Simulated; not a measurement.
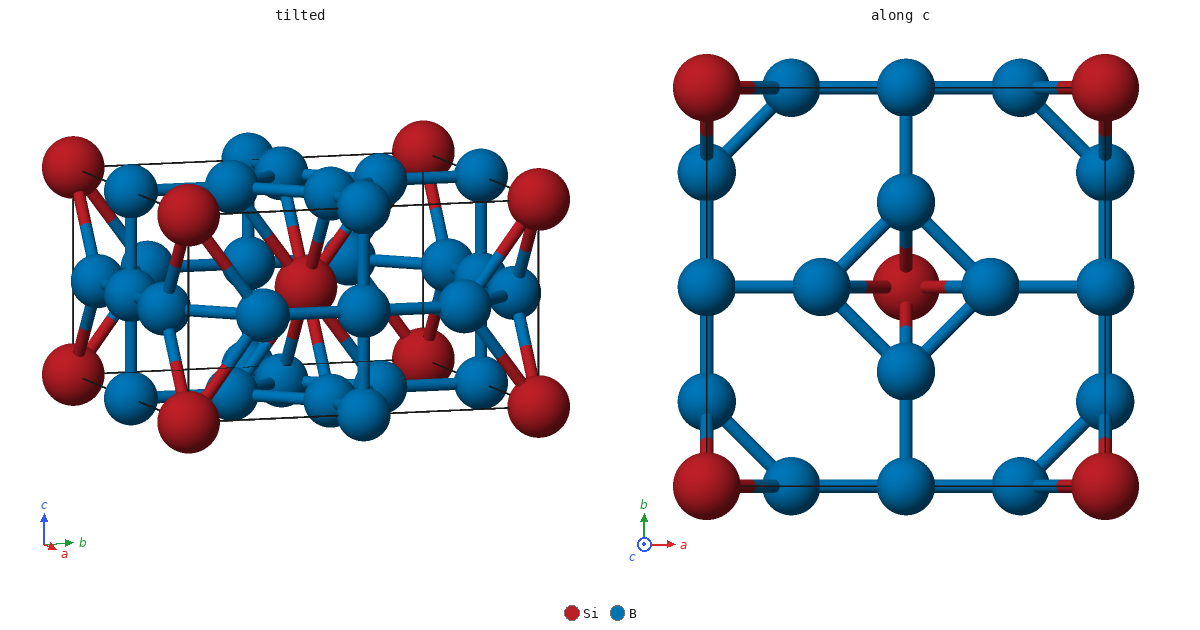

View slightly off an axis and along the c axis, drawn as a ball-and-stick model. The parallelepiped is the conventional unit cell. Cell: a = 5.99 Å, b = 5.99 Å, c = 3.40 Å, α = 90.00°, β = 90.00°, γ = 90.00°.

Starting structure: a random cell made by a generator, so it need not be a real form of the compound. Earlier steps of the study may have refined or changed the cell and positions. The program was used for an electronic-structure calculation on it.

**What can be read from this drawing?**

The formula is SiB₆. It is body-centred tetragonal, space group I4/mmm (No. 139). One cell contains 2 Si, 12 B, 14 atoms in all. Si is linked to eight B at about 2.1 Å. B takes two kinds of site: 8j with three B and two Si (about 1.7 to 1.8 Å to B, 2.1 Å to Si); 4c with four B in a square planar arrangement at about 1.7 Å. The bonds build a three-dimensional framework.

Computational set-up: DFT PBE, scalar-relativistic, plane waves, PAW, 420 eV cutoff, k-points about 0.18 Å⁻¹ apart, Gaussian smearing of 0.1 eV, no spin polarisation.

**What is the electronic character?**

No gap: in this calculation bands cross the Fermi level.

**How are the electrons shared out in a Bader analysis?**

Si +1.65 e; B -0.29 to -0.24 e.

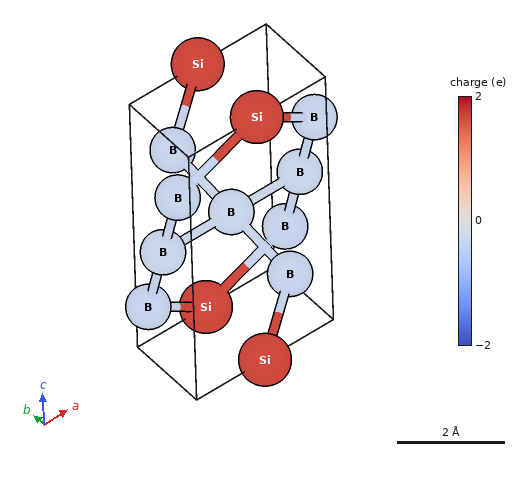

The atoms coloured by those charges. The run's cell of 7 atoms is drawn in a reduced setting, so axes and origin can differ from the first picture.

**Do the forces and the stress vanish for this geometry?**

Yes. All forces vanish to within 0.01 eV/Å. The pressure is 0.0 GPa, close to zero.

The PBE single point behind this (7 atoms in its input) took 2.1 min (wall time) on one thread of Arm Neoverse V1, with a peak memory of 0.54 GiB. The command was `dft run input.yaml --threads 1 --pin off --max-ram 2560MiB --backend cpu --events-out ev --progress --plain --runs-dir out`. The host was shared, and the program was a development build.
